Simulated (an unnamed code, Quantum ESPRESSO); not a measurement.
# Gate doping of F-SiC-H chair, 1 layer, part 3 of 7

Aim: where the induced charge goes and how the bands change when F-SiC-H chair, 1 layer is doped by a gate.

Quantum ESPRESSO 7.5; plane-wave DFT, PBE, GBRV ultrasoft pseudopotentials; geometry by the unnamed code with PAW datasets.

So far. Step 3 (SCF with pw.x: neutral sheet, no gate): The run needed 18 iterations to bring the estimated error under 1e-07 Ry.

### Step 6. Bands along a path: neutral sheet, no gate

The density is frozen and the levels are solved along a path.

g0.bands.in reads:

```
&control
  prefix = 'g0.bands'
  outdir = './out'
  pseudo_dir = './pseudo'
  calculation = 'bands'
  tefield = .true.
  dipfield = .true.
/
&system
  ibrav = 0
  nat = 4
  ntyp = 4
  ecutwfc = 40
  ecutrho = 200
  occupations = 'smearing'
  smearing = 'fd'
  degauss = 0.004
  edir = 3
  emaxpos = 0.216586
  eopreg = 0.01
  eamp = 0.0
  nbnd = 14
/
&electrons
  conv_thr = 1e-07
  mixing_beta = 0.4
  electron_maxstep = 120
  mixing_mode = 'local-TF'
/
ATOMIC_SPECIES
  H   1.0080  h_pbe_v1.4.uspp.F.UPF
  C   12.0110  c_pbe_v1.2.uspp.F.UPF
  Si  28.0850  si_pbe_v1.uspp.F.UPF
  F   18.9984  f_pbe_v1.4.uspp.F.UPF
CELL_PARAMETERS angstrom
  3.12767242809598 0.00000000000000 0.00000000000000
  -1.56383621404799 2.70864377744728 0.00000000000000
  0.00000000000000 0.00000000000000 25.37333333330000
ATOMIC_POSITIONS crystal
  H   0.666666666667 0.333333333333 0.434481454119
  C   0.666666666667 0.333333333333 0.478119888269
  Si  0.333333333333 0.666666666667 0.500195505871
  F   0.333333333333 0.666666666667 0.563162163740
K_POINTS crystal_b
4
  0.0000000000 0.0000000000 0.0000000000 14
  0.5000000000 0.0000000000 0.0000000000 14
  0.3333333333 0.3333333333 0.0000000000 14
  0.0000000000 0.0000000000 0.0000000000 1
```

Launch:

```
> cp -r out/g0.save out/g0.bands.save
> cp out/g0.xml out/g0.bands.xml
> OMP_NUM_THREADS=1 mpirun -n 2 pw.x -nk 2 -in g0.bands.in > g0.bands.out
```

Output:

```text
[banner, memory and clock lines left out]
Program PWSCF v.7.5 starts

          URL

     Presently no symmetry can be used with electric field

     Atomic positions and unit cell read from directory:
     ./out/g0.bands.save/

     G-vector sticks info

     bravais-lattice index     =            0
     lattice parameter (alat)  =       5.9104  a.u.
     unit-cell volume          =    1450.5987 (a.u.)^3
     number of atoms/cell      =            4
     number of atomic types    =            4
     number of electrons       =        16.00
     number of Kohn-Sham states=           14
     kinetic-energy cutoff     =      40.0000  Ry
     charge density cutoff     =     200.0000  Ry
     Exchange-correlation=  SLA  PW   PBX  PBC
                           (   1   4   3   4   0   0   0)

     celldm(1)=   5.910444  celldm(2)=   0.000000  celldm(3)=   0.000000
     celldm(4)=   0.000000  celldm(5)=   0.000000  celldm(6)=   0.000000

     crystal axes: (cart. coord. in units of alat)
               a(1) = (   1.000000   0.000000   0.000000 )
               a(2) = (  -0.500000   0.866025   0.000000 )
               a(3) = (   0.000000   0.000000   8.112529 )

     reciprocal axes: (cart. coord. in units 2 pi/alat)
               b(1) = (  1.000000  0.577350 -0.000000 )
               b(2) = (  0.000000  1.154701  0.000000 )
               b(3) = (  0.000000 -0.000000  0.123266 )

     PseudoPot. # 1 for H  read from file:
     ./pseudo/h_pbe_v1.4.uspp.F.UPF
     Pseudo is Ultrasoft, Zval =  1.0
     Generated by new atomic code, or converted to UPF format
     Using radial grid of  615 points,  2 beta functions with:
                l(1) =   0
                l(2) =   0
     Q(r) pseudized with  8 coefficients,  rinner =    0.700

     PseudoPot. # 2 for C  read from file:
     ./pseudo/c_pbe_v1.2.uspp.F.UPF
     Pseudo is Ultrasoft + core correction, Zval =  4.0
     Generated by new atomic code, or converted to UPF format
     Using radial grid of  721 points,  4 beta functions with:
                l(1) =   0
                l(2) =   0
                l(3) =   1
                l(4) =   1
     Q(r) pseudized with  8 coefficients,  rinner =    1.100   1.100   1.100

     PseudoPot. # 3 for Si read from file:
     ./pseudo/si_pbe_v1.uspp.F.UPF
     Pseudo is Ultrasoft + core correction, Zval =  4.0
     Generated by new atomic code, or converted to UPF format
     Using radial grid of  899 points,  6 beta functions with:
                l(1) =   0
                l(2) =   0
                l(3) =   1
                l(4) =   1
                l(5) =   2
                l(6) =   2
     Q(r) pseudized with  8 coefficients,  rinner =    0.900   0.900   0.900
                                                       0.900   0.900

     PseudoPot. # 4 for F  read from file:
     ./pseudo/f_pbe_v1.4.uspp.F.UPF
     Pseudo is Ultrasoft, Zval =  7.0
     Generated by new atomic code, or converted to UPF format
     Using radial grid of  799 points,  4 beta functions with:
                l(1) =   0
                l(2) =   0
                l(3) =   1
                l(4) =   1
     Q(r) pseudized with  8 coefficients,  rinner =    0.950   0.950   0.950

     atomic species   valence    mass     pseudopotential
     H                 1.00     1.00800     H ( 1.00)
     C                 4.00    12.01100     C ( 1.00)
     Si                4.00    28.08500     Si( 1.00)
     F                 7.00    18.99840     F ( 1.00)

     No symmetry found

   Cartesian axes

     site n.     atom                  positions (alat units)
         1        H      tau(   1) = (   0.5000000   0.2886751   3.5247434  )
         2        C      tau(   2) = (   0.5000000   0.2886751   3.8787615  )
         3        Si     tau(   3) = (  -0.0000000   0.5773503   4.0578506  )
         4        F      tau(   4) = (  -0.0000000   0.5773503   4.5686694  )

     number of k points=    43  Fermi-Dirac smearing, width (Ry)=  0.0040
                       cart. coord. in units 2pi/alat
        k(    1) = (   0.0000000   0.0000000   0.0000000), wk =   0.0465116
        k(    2) = (   0.0357143   0.0206197   0.0000000), wk =   0.0465116
        k(    3) = (   0.0714286   0.0412393   0.0000000), wk =   0.0465116
        k(    4) = (   0.1071429   0.0618590   0.0000000), wk =   0.0465116
        k(    5) = (   0.1428571   0.0824786   0.0000000), wk =   0.0465116
        k(    6) = (   0.1785714   0.1030983   0.0000000), wk =   0.0465116
        k(    7) = (   0.2142857   0.1237179   0.0000000), wk =   0.0465116
        k(    8) = (   0.2500000   0.1443376   0.0000000), wk =   0.0465116
        k(    9) = (   0.2857143   0.1649572   0.0000000), wk =   0.0465116
        k(   10) = (   0.3214286   0.1855769   0.0000000), wk =   0.0465116
        k(   11) = (   0.3571429   0.2061965   0.0000000), wk =   0.0465116
        k(   12) = (   0.3928571   0.2268162   0.0000000), wk =   0.0465116
        k(   13) = (   0.4285714   0.2474358   0.0000000), wk =   0.0465116
        k(   14) = (   0.4642857   0.2680555   0.0000000), wk =   0.0465116
        k(   15) = (   0.5000000   0.2886751   0.0000000), wk =   0.0465116
        k(   16) = (   0.4880952   0.3092948   0.0000000), wk =   0.0465116
        k(   17) = (   0.4761905   0.3299144   0.0000000), wk =   0.0465116
        k(   18) = (   0.4642857   0.3505341   0.0000000), wk =   0.0465116
        k(   19) = (   0.4523810   0.3711537   0.0000000), wk =   0.0465116
        k(   20) = (   0.4404762   0.3917734   0.0000000), wk =   0.0465116
        k(   21) = (   0.4285714   0.4123930   0.0000000), wk =   0.0465116
        k(   22) = (   0.4166667   0.4330127   0.0000000), wk =   0.0465116
        k(   23) = (   0.4047619   0.4536324   0.0000000), wk =   0.0465116
        k(   24) = (   0.3928571   0.4742520   0.0000000), wk =   0.0465116
        k(   25) = (   0.3809524   0.4948717   0.0000000), wk =   0.0465116
        k(   26) = (   0.3690476   0.5154913   0.0000000), wk =   0.0465116
        k(   27) = (   0.3571429   0.5361110   0.0000000), wk =   0.0465116
        k(   28) = (   0.3452381   0.5567306   0.0000000), wk =   0.0465116
        k(   29) = (   0.3333333   0.5773503   0.0000000), wk =   0.0465116
        k(   30) = (   0.3095238   0.5361110   0.0000000), wk =   0.0465116
        k(   31) = (   0.2857143   0.4948717   0.0000000), wk =   0.0465116
        k(   32) = (   0.2619048   0.4536324   0.0000000), wk =   0.0465116
        k(   33) = (   0.2380952   0.4123930   0.0000000), wk =   0.0465116
        k(   34) = (   0.2142857   0.3711537   0.0000000), wk =   0.0465116
        k(   35) = (   0.1904762   0.3299144   0.0000000), wk =   0.0465116
[...]
k = 0.0714 0.0412 0.0000 (  6127 PWs)   bands (ev):

   -28.5988 -18.6666 -12.1474  -9.4968  -8.5824  -8.5687  -5.9022  -5.6027
    -1.8700   0.0032   0.3879   1.9096   2.6508   2.9885

          k = 0.1071 0.0619 0.0000 (  6129 PWs)   bands (ev):

   -28.5879 -18.5768 -12.1082  -9.5397  -8.6223  -8.5940  -6.3166  -5.7075
    -1.7471   0.1566   0.5604   2.0035   2.5976   3.1184

          k = 0.1429 0.0825 0.0000 (  6131 PWs)   bands (ev):

   -28.5733 -18.4524 -12.0574  -9.6066  -8.6753  -8.6279  -6.7971  -5.8385
    -1.5777   0.2819   0.7183   2.0421   2.7444   3.2988

          k = 0.1786 0.1031 0.0000 (  6140 PWs)   bands (ev):

   -28.5559 -18.2948 -11.9996  -9.7035  -8.7451  -8.6688  -7.2864  -5.9843
    -1.3638   0.3067   0.8768   2.0465   3.0800   3.5283

          k = 0.2143 0.1237 0.0000 (  6184 PWs)   bands (ev):

   -28.5364 -18.1062 -11.9421  -9.8383  -8.8467  -8.7150  -7.7238  -6.1348
    -1.1087   0.1903   1.1043   2.0441   3.4876   3.7949

          k = 0.2500 0.1443 0.0000 (  6184 PWs)   bands (ev):

   -28.5157 -17.8897 -11.8963 -10.0189  -9.0022  -8.7641  -8.0455  -6.2813
    -0.8204  -0.0035   1.3976   2.0060   3.8859   4.0696

          k = 0.2857 0.1650 0.0000 (  6186 PWs)   bands (ev):

   -28.4950 -17.6501 -11.8813 -10.2433  -9.2015  -8.8137  -8.2277  -6.4172
    -0.5411  -0.1785   1.7071   1.9481   4.2557   4.3424

          k = 0.3214 0.1856 0.0000 (  6188 PWs)   bands (ev):

   -28.4752 -17.3943 -11.9259 -10.4783  -9.3928  -8.8615  -8.3126  -6.5377
    -0.5442  -0.0385   1.7175   2.1967   4.5472   4.6748

          k = 0.3571 0.2062 0.0000 (  6182 PWs)   bands (ev):

   -28.4574 -17.1328 -12.0580 -10.6640  -9.5460  -8.9047  -8.3477  -6.6394
    -0.7171   0.2989   1.6015   2.6200   4.7424   5.0177

          k = 0.3929 0.2268 0.0000 (  6196 PWs)   bands (ev):

   -28.4425 -16.8817 -12.2675 -10.7686  -9.6596  -8.9411  -8.3597  -6.7202
    -0.8760   0.6027   1.5663   3.0755   4.7773   5.1585

          k = 0.4286 0.2474 0.0000 (  6202 PWs)   bands (ev):

   -28.4313 -16.6649 -12.4947 -10.8111  -9.7381  -8.9687  -8.3616  -6.7786
    -0.9975   0.7608   1.7159   3.5068   4.5387   5.1692

          k = 0.4643 0.2681 0.0000 (  6216 PWs)   bands (ev):

   -28.4243 -16.5135 -12.6677 -10.8234  -9.7845  -8.9858  -8.3604  -6.8139
    -1.0732   0.7901   1.9877   3.6994   4.4060   5.1962

          k = 0.5000 0.2887 0.0000 (  6224 PWs)   bands (ev):

   -28.4219 -16.4584 -12.7324 -10.8254  -9.7999  -8.9917  -8.3596  -6.8257
    -1.0988   0.7886   2.1363   3.6335   4.5119   5.2146

          k = 0.4881 0.3093 0.0000 (  6218 PWs)   bands (ev):

   -28.4217 -16.4546 -12.7281 -10.8230  -9.8000  -9.0034  -8.3559  -6.8575
    -1.0593   0.8082   2.1428   3.6413   4.5042   5.1993

          k = 0.4762 0.3299 0.0000 (  6222 PWs)   bands (ev):

   -28.4209 -16.4433 -12.7156 -10.8160  -9.8005  -9.0377  -8.3454  -6.9485
    -0.9463   0.8683   2.1621   3.6647   4.4723   5.1445

          k = 0.4643 0.3505 0.0000 (  6214 PWs)   bands (ev):

   -28.4197 -16.4248 -12.6950 -10.8045  -9.8020  -9.0924  -8.3303  -7.0872
    -0.7749   0.9732   2.1940   3.7029   4.3882   5.0615

          k = 0.4524 0.3712 0.0000 (  6234 PWs)   bands (ev):

   -28.4180 -16.3994 -12.6669 -10.7888  -9.8058  -9.1646  -8.3133  -7.2578
    -0.5663   1.1287   2.2383   3.7528   4.2252   5.0090

          k = 0.4405 0.3918 0.0000 (  6222 PWs)   bands (ev):

   -28.4160 -16.3678 -12.6322 -10.7695  -9.8143  -9.2503  -8.2967  -7.4435
    -0.3423   1.3409   2.2944   3.7924   4.0166   5.0122

          k = 0.4286 0.4124 0.0000 (  6228 PWs)   bands (ev):

   -28.4137 -16.3309 -12.5920 -10.7472  -9.8316  -9.3441  -8.2836  -7.6283
    -0.1207   1.6111   2.3616   3.6521   3.9666   5.0567

          k = 0.4167 0.4330 0.0000 (  6234 PWs)   bands (ev):

   -28.4112 -16.2897 -12.5480 -10.7231  -9.8646  -9.4365  -8.2778  -7.7971
     0.0892   1.9304   2.4385   3.3832   4.0524   5.1283

          k = 0.4048 0.4536 0.0000 (  6246 PWs)   bands (ev):

   -28.4087 -16.2458 -12.5021 -10.6985  -9.9212  -9.5150  -8.2868  -7.9345
     0.2864   2.2712   2.5206   3.1244   4.1666   5.2184

          k = 0.3929 0.4743 0.0000 (  6254 PWs)   bands (ev):

   -28.4062 -16.2008 -12.4570 -10.6758 -10.0024  -9.5714  -8.3203  -8.0254
     0.4740   2.5380   2.5650   3.0108   4.2983   5.3208

          k = 0.3810 0.4949 0.0000 (  6244 PWs)   bands (ev):

   -28.4039 -16.1571 -12.4157 -10.6584 -10.0952  -9.6082  -8.3763  -8.0695
     0.6562   2.3902   2.6945   3.2392   4.4446   5.4263

          k = 0.3690 0.5155 0.0000 (  6242 PWs)   bands (ev):

   -28.4018 -16.1172 -12.3816 -10.6503 -10.1792  -9.6326  -8.4358  -8.0855
     0.8356   2.1555   2.7979   3.5610   4.6012   5.5092

          k = 0.3571 0.5361 0.0000 (  6238 PWs)   bands (ev):

   -28.4002 -16.0844 -12.3575 -10.6538 -10.2381  -9.6498  -8.4831  -8.0899
     1.0113   1.9257   2.8873   3.8300   4.7547   5.5164

          k = 0.3452 0.5567 0.0000 (  6260 PWs)   bands (ev):

   -28.3992 -16.0620 -12.3446 -10.6640 -10.2675  -9.6612  -8.5122  -8.0903
     1.1715   1.7292   2.9550   3.9919   4.8725   5.4808

          k = 0.3333 0.5774 0.0000 (  6258 PWs)   bands (ev):

   -28.3988 -16.0537 -12.3412 -10.6698 -10.2748  -9.6656  -8.5219  -8.0901
     1.2547   1.6334   2.9829   4.0383   4.9159   5.4695

          k = 0.3095 0.5361 0.0000 (  6256 PWs)   bands (ev):

   -28.4005 -16.0929 -12.3418 -10.6387 -10.2624  -9.6417  -8.4858  -8.0923
     1.0418   1.8969   2.8298   3.9695   4.7791   5.3149

          k = 0.2857 0.4949 0.0000 (  6246 PWs)   bands (ev):

   -28.4060 -16.2198 -12.3086 -10.5620 -10.2377  -9.5600  -8.3860  -8.0976
     0.7928   2.2437   2.4418   3.8811   4.4619   4.8828

          k = 0.2619 0.4536 0.0000 (  6236 PWs)   bands (ev):

   -28.4158 -16.4309 -12.2152 -10.4897 -10.1736  -9.4272  -8.2470  -8.0851
     0.6132   1.8268   2.6633   3.7573   3.9633   4.5902

          k = 0.2381 0.4124 0.0000 (  6202 PWs)   bands (ev):

   -28.4298 -16.7037 -12.0793 -10.4375 -10.0416  -9.2694  -8.1806  -7.9392
     0.4841   1.2960   2.7960   3.4043   3.6996   4.4480

          k = 0.2143 0.3712 0.0000 (  6216 PWs)   bands (ev):

   -28.4478 -17.0096 -11.9487 -10.3632  -9.8513  -9.1142  -8.1739  -7.6672
     0.3145   0.8897   2.6264   2.9211   3.6016   4.6105

          k = 0.1905 0.3299 0.0000 (  6218 PWs)   bands (ev):

   -28.4690 -17.3233 -11.8695 -10.2397  -9.6068  -8.9793  -8.1506  -7.3406
    -0.0253   0.7323   2.2317   2.6309   3.3743   4.7912

          k = 0.1667 0.2887 0.0000 (  6198 PWs)   bands (ev):

   -28.4925 -17.6261 -11.8557 -10.0816  -9.3176  -8.8718  -8.0705  -6.9885
    -0.4355   0.7030   1.8013   2.4457   3.1204   4.3781

          k = 0.1429 0.2474 0.0000 (  6182 PWs)   bands (ev):

   -28.5169 -17.9050 -11.8911  -9.9197  -9.0339  -8.7910  -7.8776  -6.6369
    -0.8233   0.6790   1.4240   2.3124   2.8719   4.0174

          k = 0.1190 0.2062 0.0000 (  6154 PWs)   bands (ev):

   -28.5408 -18.1512 -11.9526  -9.7740  -8.8249  -8.7294  -7.5249  -6.3098
    -1.1636   0.5986   1.1250   2.2343   2.6346   3.6950

          k = 0.0952 0.1650 0.0000 (  6152 PWs)   bands (ev):

   -28.5628 -18.3586 -12.0217  -9.6546  -8.7024  -8.6747  -7.0421  -6.0268
    -1.4484   0.4410   0.8920   2.2024   2.4467   3.4139

          k = 0.0714 0.1237 0.0000 (  6138 PWs)   bands (ev):

   -28.5815 -18.5233 -12.0858  -9.5660  -8.6374  -8.6182  -6.5097  -5.8011
    -1.6737   0.2474   0.6675   2.0951   2.4493   3.1864

          k = 0.0476 0.0825 0.0000 (  6128 PWs)   bands (ev):

   -28.5958 -18.6425 -12.1368  -9.5077  -8.5916  -8.5774  -6.0134  -5.6393
    -1.8370   0.0544   0.4418   1.9457   2.5922   3.0197

          k = 0.0238 0.0412 0.0000 (  6121 PWs)   bands (ev):

   -28.6048 -18.7147 -12.1693  -9.4757  -8.5595  -8.5550  -5.6481  -5.5429
    -1.9364  -0.1161   0.2793   1.8409   2.7440   2.9062

          k = 0.0000 0.0000 0.0000 (  6127 PWs)   bands (ev):

   -28.6078 -18.7389 -12.1804  -9.4656  -8.5479  -8.5479  -5.5109  -5.5109
    -1.9698  -0.1915   0.2242   1.8042   2.8241   2.8241

     XML data file, pseudopotentials, collected wavefunctions

[key lines of the parts left out:]
Dipole field         -0.0033 Ry au,
```

This step gave:

```
valence top, on the run's zero       : -5.511 eV
conduction bottom, on the run's zero : -1.970 eV
gap by band count                    : 3.541 eV
```

Band numbers count within the set of bands kept for display. Electronic bands along the path, in eV, zero at the highest filled level of the SCF mesh; v1 is the highest filled band, c1 the lowest empty one:

| point | v4 | v3 | v2 | v1 | c1 | c2 | c3 |
| --- | --- | --- | --- | --- | --- | --- | --- |
| Γ | -3.04 | -3.04 | 0.00 | 0.00 | 3.54 | 5.32 | 5.73 |
| M | -4.29 | -3.48 | -2.85 | -1.32 | 4.41 | 6.30 | 7.64 |
| K | -4.77 | -4.16 | -3.01 | -2.58 | 6.76 | 7.14 | 8.49 |
| Γ | -3.04 | -3.04 | 0.00 | 0.00 | 3.54 | 5.32 | 5.73 |

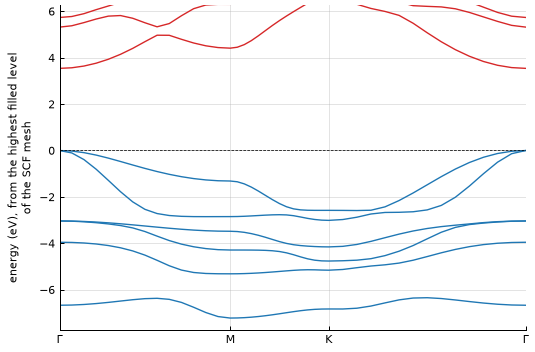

Electronic bands along the path; lines of filled and empty bands in two colours.

Along this path the valence top lies at Γ and the conduction bottom at Γ.

(Continued in part 4 of 7.)

[Logs are printed without paths, hosts, clocks, repeated set-up lines and the standing remarks that a program may print on its own settings, such as how far it seeks lower states.]

[Hosts, paths, dates, database ids (printed as entryN), source tags and the programs' standing remarks are cut or masked in the printed files.]

[Maps of the electrostatic potential energy from the unnamed code leave out the sawtooth potential of an applied field or a dipole correction, so their vacuum need not be flat; planar profiles and work functions include it.]
